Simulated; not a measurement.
## Electronic structure of Bi$_{2}$Se$_{3}$ in real space

Input

```
crystal:
  lattice:
    - [3.734125841, 2.1558985595, 6.5862988713]
    - [-3.734125841, 2.1558985595, 6.5862988713]
    - [0.0, -4.3117971189, 6.5862988713]
  atoms:
    - { symbol: Bi, position: [0.8501942137, 0.8501942137, 0.8501942137] }
    - { symbol: Bi, position: [0.6498057863, 0.6498057863, 0.6498057863] }
    - { symbol: Bi, position: [0.1498057863, 0.1498057863, 0.1498057863] }
    - { symbol: Bi, position: [0.3501942137, 0.3501942137, 0.3501942137] }
    - { symbol: Se, position: [0.4538189345, 0.75, 0.0461810655] }
    - { symbol: Se, position: [0.0461810655, 0.4538189345, 0.75] }
    - { symbol: Se, position: [0.25, 0.9538189345, 0.5461810655] }
    - { symbol: Se, position: [0.9538189345, 0.5461810655, 0.25] }
    - { symbol: Se, position: [0.5461810655, 0.25, 0.9538189345] }
    - { symbol: Se, position: [0.75, 0.0461810655, 0.4538189345] }
basis:
  ecutwfc: 420
kpoints:
  mp_grid: { grid: [6, 6, 6] }
hamiltonian:
  xc: pbe
scf:
  occupations: { method: gaussian, width: 0.02 }
output:
  forces: true
  stress: true
  eigenvalues: true
  write_density: true
  write_potential: true
  elf: true
  volumetric_format: npy
relax:
  adjacent_minimum: "off"
  f_tol: 0.01
  max_steps: 80
  cell: { stress_tol: 0.05 }
```

Command:

```sh
dft run input.yaml --threads 1 --pin off --max-ram 2560MiB --backend cpu --events-out ev --progress --plain --runs-dir out
```

Below, planes, directions and counts refer to the conventional cell (a = 7.51 Å, b = 7.51 Å, c = 19.80 Å, α = 90.00°, β = 90.00°, γ = 120.00°).

The fields are those of the relaxed geometry.

Space group R-3c; a cell that goes back to a database of computed crystals (as listed there, or changed since), not necessarily the ambient phase; a generated structure, not necessarily the stable one.

Method: DFT PBE, scalar-relativistic, plane waves, PAW.

Core electrons are frozen (PAW), and the valence fields are smoothed inside the atomic spheres.

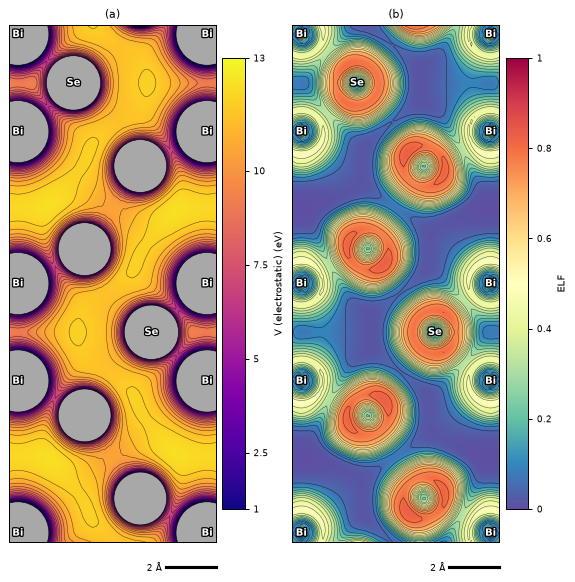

Figure 1. (a) electrostatic potential energy of an electron; (b) ELF on the (100) plane of the conventional cell. Grey discs cover the atomic cores in the potential map.

Read the bonding off the picture.

Answer. The plane passes through Bi and Se nuclei. Atoms just off the plane (Se, 0.3 Å away) can leave unmarked features too. Bi–Se (2.94 Å): the ELF is about 0.40 at the midpoint and 0.30 at its lowest between the atoms. The features right at Bi lie inside the PAW spheres, where the map follows smoothed inner orbitals and isn't to be read closely. Outside the cores the potential energy rises away from the atoms and is highest about 2.3 Å from the nearest atoms; its zero is arbitrary.

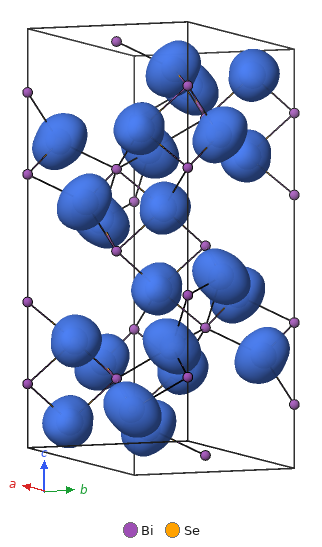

Figure 2. Isosurface of the electron localisation function at 0.7 (blue), seen at an oblique angle. Only the valence region is drawn (cores and ρ < 0.01 e/Å³ removed). Sticks mark near contacts.

Describe the localisation domains.

Answer. The ELF exceeds this value in 18 regions wrapped around Se (the valence shell of each), counted in one cell of 30 atoms. Regions shared between cells count once. Along the contacts the grid gives the following. Bi–Se (2.99 Å): the ELF is about 0.35 at the midpoint.

Does the calculation make it a metal, or give it a gap?

Answer. It is gapped, with a Kohn–Sham gap of 0.84 eV on the k-point mesh, an upper bound to the gap of this method.

Time and hardware: the PBE cell relaxation behind this (10 atoms in its input) took 7.5 min on one thread of Arm Neoverse V1, with a peak memory of 1 GiB. The host was shared, so the time is rough. The program was a development build.
